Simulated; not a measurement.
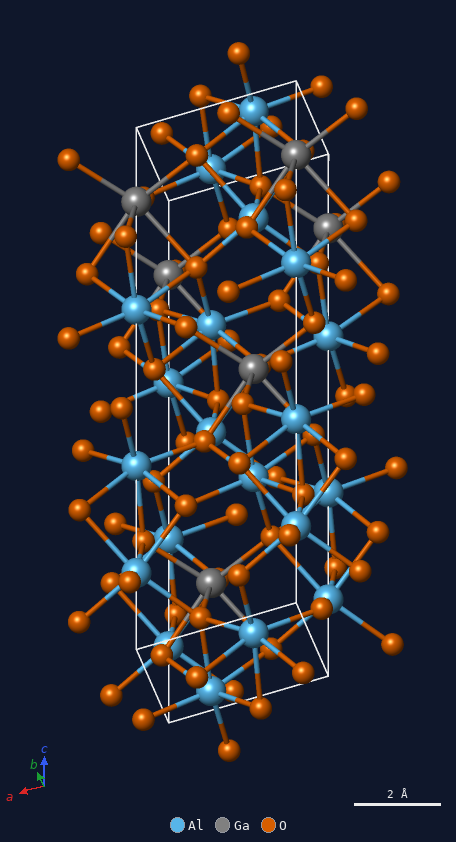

This ball-and-stick model is shown from a general direction. Lines trace the edges of the conventional unit cell. Some atoms of the next cells are drawn as well.

Al$_{3}$GaO$_{6}$, space group R3 (No. 146), a = 4.82 Å, b = 4.82 Å, c = 13.10 Å, α = 90.00°, β = 90.00°, γ = 120.00°.

Computational set-up: difference of finished runs, DFT, PBE0, plane waves, PAW, a basis cut at 420 eV.

Question: Classify it as metallic or gapped, with the value.

Answer: An insulator at this level, with a gap of 7.58 eV.

The structure was taken from a structure type filled with these elements by a generator (whether the compound takes this form wasn't checked). Earlier steps of the study may have refined or changed the cell and positions. It was the input of a calculation with the program.
